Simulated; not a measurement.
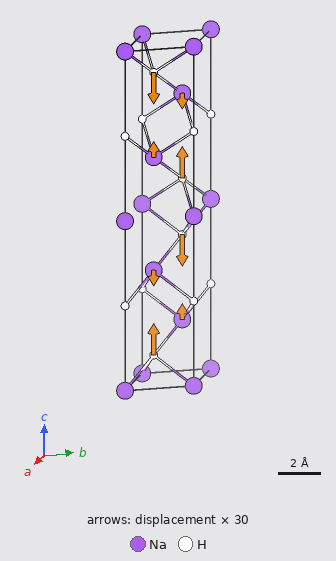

A relaxation of crystalline NaH (a generated structure, set up in P6_3/mmc). The starting structure is drawn; orange arrows show the displacements (the part carried along by the change of the cell is left out), magnified 30 times.

A ball-and-stick model of the cell of the calculation, seen slightly off an axis.

Case: stacking ABCACB.

Level of theory: DFT PBE, scalar-relativistic, plane waves, PAW.

Input file:
```yaml
crystal:
  lattice:
    - [3.415172715, 0.0, 0.0]
    - [-1.7075863575, 2.9576263295, 0.0]
    - [0.0, 0.0, 16.7308993392]
  atoms:
    - { symbol: Na, position: [0.0, 0.0, 0.0] }
    - { symbol: H, position: [0.6666666667, 0.3333333333, 0.0833333333] }
    - { symbol: Na, position: [0.3333333333, 0.6666666667, 0.1666666667] }
    - { symbol: H, position: [0.0, 0.0, 0.25] }
    - { symbol: Na, position: [0.6666666667, 0.3333333333, 0.3333333333] }
    - { symbol: H, position: [0.3333333333, 0.6666666667, 0.4166666667] }
    - { symbol: Na, position: [0.0, 0.0, 0.5] }
    - { symbol: H, position: [0.3333333333, 0.6666666667, 0.5833333333] }
    - { symbol: Na, position: [0.6666666667, 0.3333333333, 0.6666666667] }
    - { symbol: H, position: [0.0, 0.0, 0.75] }
    - { symbol: Na, position: [0.3333333333, 0.6666666667, 0.8333333333] }
    - { symbol: H, position: [0.6666666667, 0.3333333333, 0.9166666667] }
basis:
  ecutwfc: 420
kpoints:
  mp_grid: { grid: [9, 9, 2] }
hamiltonian:
  xc: pbe
scf:
  occupations: { method: gaussian, width: 0.02 }
output:
  forces: true
  stress: true
  eigenvalues: true
  populations: true
relax:
  adjacent_minimum: "off"
  f_tol: 0.01
  max_steps: 45
  cell: { stress_tol: 0.05 }
```

Launched with:
```bash
dft run input.yaml --threads 1 --pin off --max-ram 2560MiB --backend cpu --events-out ev --progress --plain --runs-dir out
```

Atoms of which element are displaced furthest, and by how much?

Hydrogen: up to 0.053 Å, against 0.027 Å for sodium.

What did the optimiser do to the structure, and how much energy did it gain?

The largest moves relative to the cell, 0.053 Å, are those of H2, H6, H8 and H12. H8 goes along +c. By element the largest moves are H 0.053 Å, Na 0.027 Å. Cell: a = b 3.415 → 3.390 Å (−0.7 %), c 16.731 → 17.075 Å (+2.1 %). Volume +0.6 %. Among the contacts that change: H6–Na7 2.415 → 2.451 Å, H10–Na11 2.415 → 2.404 Å. Bond angles that change, for instance: H2–Na1–H12 70.5° → 74.0°, Na1–H12–Na1 90.0° → 87.5°, H2–Na1–H2 90.0° → 87.5°. The space group stays P6_3/mmc (No. 194). Over 2 accepted moves (4 points after the start) the energy falls by 3.0 meV per atom. Largest force component: 0.15 eV/Å at the start, 0.00067 eV/Å at the end. The pressure goes from 0.19 to 0.03 GPa. The line search rejected the trial step at point 1 of the run, counted from 0. The SCF was repeated once at an unchanged geometry on a basis and grid sized afresh for the cell, which shifted the energy by less than 0.05 meV per atom at most.

The PBE cell relaxation behind this (12 atoms in its input) needed 37 s (wall time) on one thread of Arm Neoverse V1, with a peak memory of 0.45 GiB. The host was shared with other jobs. The program was a development build.
